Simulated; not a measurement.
Band-structure calculation, with input and output: B

System: B (2 atoms in the cell).
Method: DFT, PBE, PAW with the program's default frozen-core files, scalar-relativistic, no spin polarisation.

It belongs to a series of runs on one base structure; here: volume scaled by 0.8, PAW files. Figures and captions count atoms from 1; the log counts them from 0 in places.

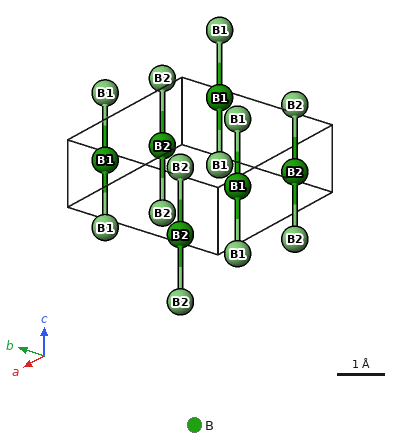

Fig. 1: The structure as given in the input (ball-and-stick view of the cell 2 times as large as that of the calculation, set on its symmetry axes, seen at an oblique angle; neighbours outside the cell are drawn fainter; atoms are numbered from 1 in the order of the input).

### Input
```yaml
crystal:
  lattice:
    - [-2.013256683, 2.013256683, 0.7884444634]
    - [2.013256683, -2.013256683, 0.7884444634]
    - [2.013256683, 2.013256683, -0.7884444634]
  atoms:
    - { symbol: B, position: [-0.375, -0.125, -0.25] }
    - { symbol: B, position: [0.375, 0.125, 0.25] }
kpoints:
  mp_grid: { grid: [21, 21, 21] }
  band_path:
    path:
      - [0.0, 0.0, 0.0]
      - [0.0, 0.0, 0.5]
      - [-0.5, 0.5, 0.5]
      - [0.0, 0.0, 0.0]
      - [0.2883428089, 0.2883428089, -0.2883428089]
      - [-0.2883428089, 0.7116571911, 0.2883428089]
      - [-0.5, 0.5, 0.5]
      - [0.0, 0.0, 0.5]
      - [0.25, 0.25, 0.25]
    npoints: 8
scf:
  occupations: { method: fermi_dirac, width: 0.05 }
hamiltonian:
  xc: pbe
  pseudopotentials: { kind: paw }
output:
  forces: true
  stress: true
  eigenvalues: true
  populations: true
  dos: { projected: true, de: 0.2, e_range: [-14, 8] }
  write_density: true
  write_potential: true
  elf: true
  volumetric_format: npy
```

Run on 1 thread of Arm Neoverse V1, 24 GiB of memory available, shared host.

Run as:
```bash
dft run input.yaml --threads 1 --pin off --max-ram 2048MiB --backend cpu --events-out ev --progress --plain --runs-dir out
```

### Log
```
Engine: dft, aarch64-unknown-linux-gnu
Pseudopotentials: kind: paw
Pseudopotential: B, paw, valence charge 3, recommended cutoff 420 eV (normal), B.paw
Functional definition: PBE
  parameter kappa = 0.804
  parameter beta = 0.06672455060314922
  exchange = pbe_x(kappa = kappa, mu = beta*pi^2/3)
  correlation = pbe_c(beta = beta)
Crystal: 2 atoms, lattice volume = 12.783 Å³
Basis set: ecut = 420 eV, 247 PW (Γ), exchange–correlation on 40×40×40 points (8 copies of the dense FFT grid, shifted against one another)
Bands: 7, of which v1, the nominal top of the filled ones, is band 3 counted from 1 (2 counted from 0)
Symmetry: 16 space group operations
Space group: I41/amd (ITA 141), of the structure as read, at distance tolerance 2.3e-5 Å
k-points: 726 of 9261
Non-local potential: B, projectors of the file, l = 0: 2, l = 1: 2, l = 2: 1
PAW form: soft (Blöchl's): semilocal exchange-correlation on the pseudo side does not see the compensation charge
PAW one-centre angular grid: B, 110 points (default); XC on 64 Gauss nodes
Initial density: superposition of atomic densities (neutral atoms: chi_scale 0, normalization atom), corrected by the library's trained network
Initial wavefunctions: pseudopotential atomic-orbital guess
Functional: x = pbe(κ = 0.804, μ = 0.2195149727645171), c = pbe(β = 0.06672455060314922)
SCF iter   1: F=—  HF=-309.682525 eV  |F-HF|=—  |Δ(HF+E_count)|=         —  Δρ=6.58e-3  dr2=4.20e-3  ethr=1.77e-3  ⟨swp⟩=4.6  Hψ=35113  notcnv=0
preconditioner: auto → none  [metal: Δε(μ)=0.010 eV  Ē_g=15.155 eV  σ=0.050 eV  W_gap=0.05  n_scr=4 (ndim 8)  ℏωp=25.4 eV  f_vac=0.000  D(μ)=0.36/eV (n_scr^D=4)  sad-step TF]
SCF iter   2: F=—  HF=-309.681965 eV  |F-HF|=—  |Δ(HF+E_count)|=   5.60e-4  Δρ=4.09e-3  dr2=1.67e-3  ethr=7.01e-5  ⟨swp⟩=1.0  Hψ=10890  notcnv=0
SCF iter   3: F=—  HF=-309.681696 eV  |F-HF|=—  |Δ(HF+E_count)|=   2.69e-4  Δρ=2.53e-4  dr2=3.20e-6  ethr=2.78e-5  ⟨swp⟩=2.0  Hψ=7050  notcnv=0
SCF iter   4: F=—  HF=-309.681697 eV  |F-HF|=—  |Δ(HF+E_count)|=   8.19e-7  Δρ=2.28e-5  dr2=5.15e-8  ethr=5.34e-8  ⟨swp⟩=1.6  Hψ=6352  notcnv=0
iter 5 did not close the SCF: its close was put off for the readings that it lacked (scf_convergence_deferred on its scf_iter line)
SCF iter   5: F=-309.681697 eV  HF=-309.681697 eV  |F-HF|=1.49e-10  |Δ(HF+E_count)|=   7.67e-9  Δρ=2.84e-6  dr2=2.98e-10  ethr=8.59e-10  ⟨swp⟩=2.0  Hψ=7088  notcnv=0
SCF iter   6: F=-309.681697 eV  HF=-309.681697 eV  |F-HF|=2.27e-13  |Δ(HF+E_count)|=  1.62e-10  Δρ=8.35e-8  dr2=5.17e-13  ethr=4.96e-12  ⟨swp⟩=4.8  Hψ=23175  notcnv=0
SCF 1 converged in 6 iterations: F = -309.681697 eV  dr2 = 5.17e-13
  greatest PAW one-centre occupation: 0.555 electrons in one spin orbital (limit 2), on the B atom at site 1 (counted from 0), in its partial waves of l = 0
NSCF: frozen V_eff on 65 k-points
SCF converged after 6 iterations
Free energy (F): -309.681697 eV
Harris-Foulkes:  -309.681697 eV  (|F-HF|=2.27e-13)
Internal energy: -309.678736 eV  (E = F + TS)
E sigma→0 (E₀):  -309.680217 eV
Entropy (-TS):   -0.002961 eV (-1.480 meV/atom)
Fermi energy:    12.363173 eV
--- Per-component energies (eV) ---
  E_band       = 28.469390
  E_kinetic    = 99.684006
  E_local      = -21.598598  (includes V_loc(G=0)·N_el)
  E_nonlocal   = 24.680877
  E_hartree    = 4.247334
  E_xc         = -65.037456
  E_vxc        = -77.310581  (∫ρ·V_xc dr)
  E_paw        = -157.336471  (= ΣΔE_a)
  E_vpaw       = -5.480973  (= ΣTr[D̂ρ^β])
  E_aug_tail   = -0.000005  (compensation charges beyond the density's cutoff)
  E_ewald      = -194.318423
  E_smearing   = -0.002961  (= −TS)
  E_closure    = 0.000000  (closes the sum)
  Σ components = -309.681697   (vs F -309.681697, Δ=0.00e0)
--- Forces (eV/Å), atoms counted from 1 ---
  atom   1  B     -0.00000000     0.00000000     0.00000000
  atom   2  B      0.00000000    -0.00000000     0.00000000
  max |Σ_I F_I| component: 0.00e0 eV/Å
--- Stress (GPa, compression-positive) ---
       27.725716       0.000000       0.000000
        0.000000      27.725716      -0.000000
        0.000000       0.000000      27.740942
  P = ⅓ Tr σ = 27.7308 GPa (277.308 kbar)
--- Band table (eV; the first three rows and the last of 726) ---
  k-point 0: bands = ["-5.1551", "7.1243", "7.1243", "11.1283", "17.2477", "20.1787", "20.1787"]
  k-point 1: bands = ["-5.1211", "6.8411", "7.1632", "11.3164", "17.4406", "19.9570", "20.0985"]
  k-point 2: bands = ["-5.0192", "6.1396", "7.2800", "11.7398", "18.0110", "19.3566", "19.8670"]
  k-point 725: bands = ["1.5634", "2.0176", "2.6699", "3.1254", "23.2020", "23.2715", "37.9964"]
--- Löwdin populations: 2 sites ---
  site symbol       q [e]
     0      B      2.9878
     1      B      2.9878
  spilling = 0.004077 (of n_electrons = 6.000000)
```

### File dos.tsv
```
# E-E_F[eV]	g_bin_mean(E)[states/eV]	N(E)
# format = dft-dos/2
# fermi_ev = 12.363173
# fermi_mp_grid = 21 21 21
# fermi_mp_shift = 0 0 0
# tetrahedron_fermi_ev = 12.343386
# g_bin_mean(E): the states in a bin one row spacing wide, centred on E, divided by that spacing. States that the method places at a single energy (under output.dos.method: tetrahedron, those of a tetrahedron whose four corners have one energy) are counted whole in the row whose bin holds that energy (on the edge of two bins, in the lower row). The sum of g_bin_mean over a run of rows, times the row spacing, is the number of states from half a spacing under the first of them to half a spacing over the last (a plain sum, not the trapezoid rule).
-14.000000	2.401605e-1	5.455353e-1
-13.800000	2.438996e-1	5.939493e-1
-13.600000	2.496701e-1	6.435315e-1
-13.400000	2.561808e-1	6.940309e-1
-13.200000	2.596702e-1	7.454833e-1
-13.000000	2.706328e-1	7.980663e-1
-12.800000	2.796931e-1	8.535375e-1
-12.600000	2.875381e-1	9.101673e-1
-12.400000	2.917814e-1	9.682741e-1
-12.200000	2.962542e-1	1.027014e0
-12.000000	3.017070e-1	1.086787e0
-11.800000	3.087473e-1	1.147740e0
-11.600000	3.177312e-1	1.210428e0
-11.400000	3.249392e-1	1.274736e0
-11.200000	3.312620e-1	1.340340e0
-11.000000	3.386260e-1	1.407309e0
-10.800000	3.467852e-1	1.475797e0
-10.600000	3.581942e-1	1.546249e0
-10.400000	3.681879e-1	1.618937e0
-10.200000	3.667032e-1	1.692707e0
-10.000000	3.658802e-1	1.765982e0
-9.800000	3.655742e-1	1.838996e0
-9.600000	3.735920e-1	1.912808e0
-9.400000	3.887417e-1	1.988676e0
-9.200000	4.067074e-1	2.068482e0
-9.000000	4.175555e-1	2.150767e0
-8.800000	4.297960e-1	2.235739e0
-8.600000	4.430905e-1	2.322827e0
-8.400000	4.551752e-1	2.412830e0
-8.200000	4.683042e-1	2.504994e0
-8.000000	4.853219e-1	2.600335e0
-7.800000	5.041687e-1	2.699185e0
-7.600000	5.353976e-1	2.802691e0
-7.400000	5.917721e-1	2.914261e0
-7.200000	6.267237e-1	3.037975e0
-7.000000	6.495260e-1	3.166301e0
-6.800000	5.683329e-1	3.291425e0
-6.600000	4.789393e-1	3.393583e0
-6.400000	4.281279e-1	3.484321e0
-6.200000	4.150988e-1	3.566898e0
-6.000000	4.353455e-1	3.651760e0
-5.800000	4.603159e-1	3.741553e0
-5.600000	4.866230e-1	3.836132e0
-5.400000	5.157839e-1	3.936321e0
-5.200000	5.506263e-1	4.042504e0
-5.000000	5.696383e-1	4.155333e0
-4.800000	5.807835e-1	4.269957e0
-4.600000	5.926945e-1	4.389713e0
-4.400000	5.141971e-1	4.499884e0
-4.200000	4.781648e-1	4.598696e0
-4.000000	4.463636e-1	4.691114e0
-3.800000	4.200231e-1	4.777588e0
-3.600000	4.036287e-1	4.859671e0
-3.400000	3.815534e-1	4.938516e0
-3.200000	3.623946e-1	5.012706e0
-3.000000	3.462362e-1	5.083558e0
-2.800000	3.323883e-1	5.151455e0
-2.600000	3.157212e-1	5.216197e0
-2.400000	3.048045e-1	5.278112e0
-2.200000	2.948770e-1	5.338049e0
-2.000000	2.841284e-1	5.396034e0
-1.800000	2.766344e-1	5.451919e0
-1.600000	2.750056e-1	5.506989e0
-1.400000	2.753160e-1	5.562019e0
-1.200000	2.896453e-1	5.617368e0
-1.000000	3.095839e-1	5.678198e0
-0.800000	3.153520e-1	5.740758e0
-0.600000	3.224610e-1	5.804501e0
-0.400000	3.322452e-1	5.869945e0
-0.200000	3.423637e-1	5.937381e0
0.000000	3.535992e-1	6.006985e0
0.200000	3.665459e-1	6.078881e0
0.400000	3.838925e-1	6.153801e0
0.600000	4.069306e-1	6.232732e0
0.800000	4.392881e-1	6.316960e0
1.000000	5.143823e-1	6.409587e0
1.200000	6.583206e-1	6.525561e0
1.400000	7.539333e-1	6.673618e0
1.600000	6.654849e-1	6.815063e0
1.800000	6.445886e-1	6.945081e0
2.000000	6.414737e-1	7.073531e0
2.200000	6.858576e-1	7.203229e0
2.400000	7.697963e-1	7.353120e0
2.600000	7.096497e-1	7.500598e0
2.800000	6.962350e-1	7.640687e0
3.000000	6.974811e-1	7.778626e0
3.200000	7.097911e-1	7.922051e0
3.400000	6.177498e-1	8.055259e0
3.600000	5.207214e-1	8.169727e0
3.800000	3.950879e-1	8.261102e0
4.000000	3.514309e-1	8.334167e0
4.200000	3.476141e-1	8.402195e0
4.400000	3.937924e-1	8.476072e0
4.600000	4.522811e-1	8.560030e0
4.800000	5.243179e-1	8.657612e0
5.000000	6.639497e-1	8.772995e0
5.200000	7.046144e-1	8.915329e0
5.400000	8.159959e-1	9.061610e0
5.600000	6.741930e-1	9.221418e0
5.800000	5.544418e-1	9.341274e0
6.000000	4.931994e-1	9.444988e0
6.200000	4.545323e-1	9.539560e0
6.400000	4.273189e-1	9.627118e0
6.600000	4.346406e-1	9.713246e0
6.800000	4.245873e-1	9.799265e0
7.000000	4.146609e-1	9.883038e0
7.200000	4.127626e-1	9.965769e0
7.400000	4.162202e-1	1.004853e1
7.600000	4.191260e-1	1.013189e1
7.800000	4.383067e-1	1.021697e1
8.000000	4.406166e-1	1.030575e1
```

### File rho_z.tsv
```
# z_ang	rho[e/angstrom^3]
# format = dft-planar-average/11
# lattice	-2.013256683	2.013256683	0.788444463
# lattice	2.013256683	-2.013256683	0.788444463
# lattice	2.013256683	2.013256683	-0.788444463
# sites	2
# site	5	0.000000000	-1.006628341	-0.197111116
# site	5	0.000000000	1.006628341	0.197111116
0.000000	4.389846e-1
0.147716	4.470936e-1
0.295433	4.653082e-1
0.443149	4.813993e-1
0.590865	4.886421e-1
0.738582	4.898996e-1
0.886298	4.886421e-1
1.034015	4.813993e-1
1.181731	4.653082e-1
1.329447	4.470936e-1
1.477164	4.389846e-1
1.624880	4.470936e-1
1.772596	4.653082e-1
1.920313	4.813993e-1
2.068029	4.886421e-1
2.215745	4.898996e-1
2.363462	4.886421e-1
2.511178	4.813993e-1
2.658895	4.653082e-1
2.806611	4.470936e-1
```

### File v_z.tsv
```
# z_ang	v_es[eV]	v_tot[eV]
# format = dft-planar-average/11
# xc	pbe
# density_cutoff_ev	1680
# datasets	B=:simpson_from_first_knot:soft
# lattice	-2.013256683	2.013256683	0.788444463
# lattice	2.013256683	-2.013256683	0.788444463
# lattice	2.013256683	2.013256683	-0.788444463
# sites	2
# site	5	0.000000000	-1.006628341	-0.197111116
# site	5	0.000000000	1.006628341	0.197111116
0.000000	6.973781e0	-5.344813e0
0.147716	5.794024e0	-6.527192e0
0.295433	2.938694e0	-9.407415e0
0.443149	-3.086929e-1	-1.278054e1
0.590865	-2.751771e0	-1.540308e1
0.738582	-3.635957e0	-1.636327e1
0.886298	-2.751771e0	-1.540308e1
1.034015	-3.086929e-1	-1.278054e1
1.181731	2.938694e0	-9.407415e0
1.329447	5.794024e0	-6.527192e0
1.477164	6.973781e0	-5.344813e0
1.624880	5.794024e0	-6.527192e0
1.772596	2.938694e0	-9.407415e0
1.920313	-3.086929e-1	-1.278054e1
2.068029	-2.751771e0	-1.540308e1
2.215745	-3.635957e0	-1.636327e1
2.363462	-2.751771e0	-1.540308e1
2.511178	-3.086929e-1	-1.278054e1
2.658895	2.938694e0	-9.407415e0
2.806611	5.794024e0	-6.527192e0
```

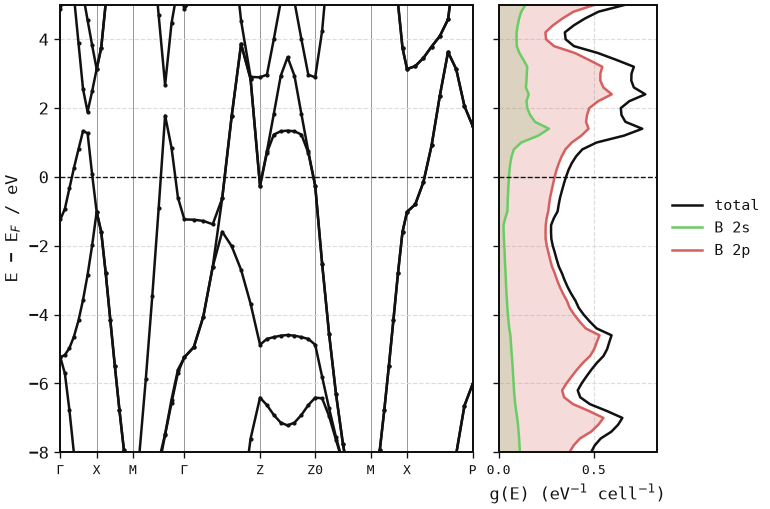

Fig. 2: Band structure along Γ–X–M–Γ–Z–Z0–M–X–P and density of states (projected on Löwdin-orthogonalised atomic shells), with energies from the Fermi level. Bands cross the Fermi level: a metal at this level of theory.

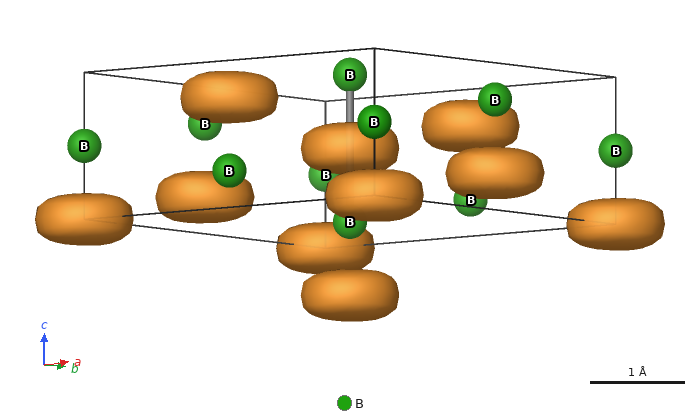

Fig. 3: Isosurface of the electron localisation function at 0.8 (orange), seen at an oblique angle. Core shells and regions of very low density are left out. Sticks mark near contacts. The outline is the cell set on symmetry axes. The ELF exceeds this value in four regions between bonded B–B atoms (shared pairs), counted in one cell of 4 atoms. Profiles from the grid: B–B (1.58 Å): the ELF peaks at about 0.90 between the atoms (a shared electron pair). In a PAW calculation such maps are meaningful between the atoms, not at the nuclei.

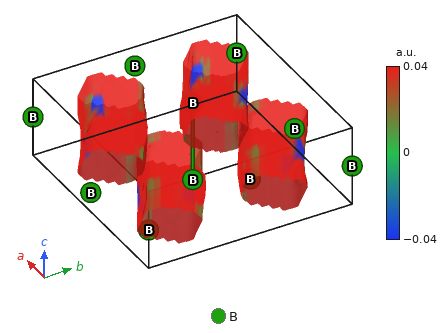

Fig. 4: Non-covalent interaction (NCI) plot: the surface where the reduced density gradient is 0.5, for densities under 0.05 a.u., coloured by sign(λ₂)ρ; seen at an oblique angle. The outline is the cell set on symmetry axes. Extended surface: van der Waals contact with attractive (blue) spots (×4).

### Summary

- outcome: converged
- space group (tolerance 0.01 Å): I4₁/amd (141)
- electrons treated: 6
- free energy: −309.6817 eV
- Fermi energy: 12.363 eV
- pressure: 27.73 GPa
- electronic character: metal
- largest force (length of the vector): under 0.001 eV/Å
- wall time: 7.1 s
- peak memory: 0.34 GiB

### Remarks

The cell is under a pressure of 28 GPa at this level, so it is not at its equilibrium volume.
